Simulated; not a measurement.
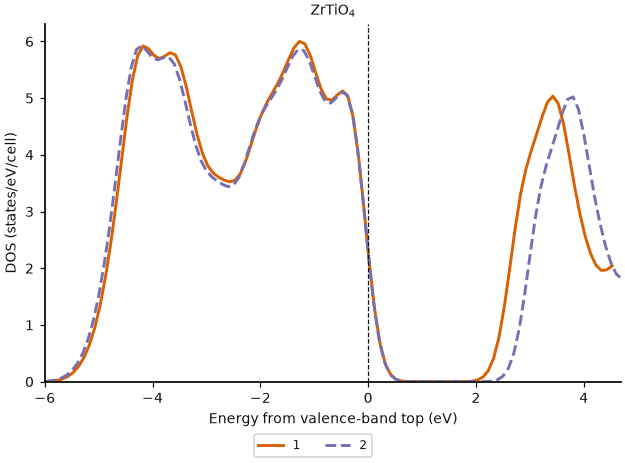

Total densities of states of ZrTiO4, space group P-4m2, 6 atoms in the cell, relaxed with r2SCAN (a = 3.490 Å, c = 5.208 Å (tetragonal axes)), by two methods on the same cell. The DOS curves are built from the levels of the k mesh with Gaussians 0.55 eV wide, which also blur the band edges; ripples of that width can come from the mesh. Each is counted from its own valence-band top.

Which curve is which? The methods: r2SCAN, PBE.

1 is PBE; 2 is r2SCAN. PBE gives a gap of 2.43 eV and r2SCAN gives a gap of 2.81 eV.

Settings. PBE: built-in PAW set, no spin polarisation, no spin-orbit coupling, 8×8×6 k mesh, 420 eV cutoff, Fermi-Dirac smearing of 0.02 eV. r2SCAN: built-in PAW set, no spin polarisation, no spin-orbit coupling, 8×8×6 k mesh, 500 eV cutoff, fixed occupations.

Gaps are the smallest over all k points computed. The cell is at 0 GPa in r2SCAN and 5 GPa in PBE. LDA, GGA and most meta-GGA functionals understate gaps. The cell was built by a generator and needn't be a form met in nature. r2SCAN: the PAW data sets were made with another functional.

Wall times with 6 atoms in the input: PBE band structure, 4.6 s; r2SCAN single point, 7.5 s. They ran on 4 threads of Arm Neoverse V2. The times give a sense of scale, and aren't a controlled comparison. The hosts were shared with other jobs. The program was a development build.
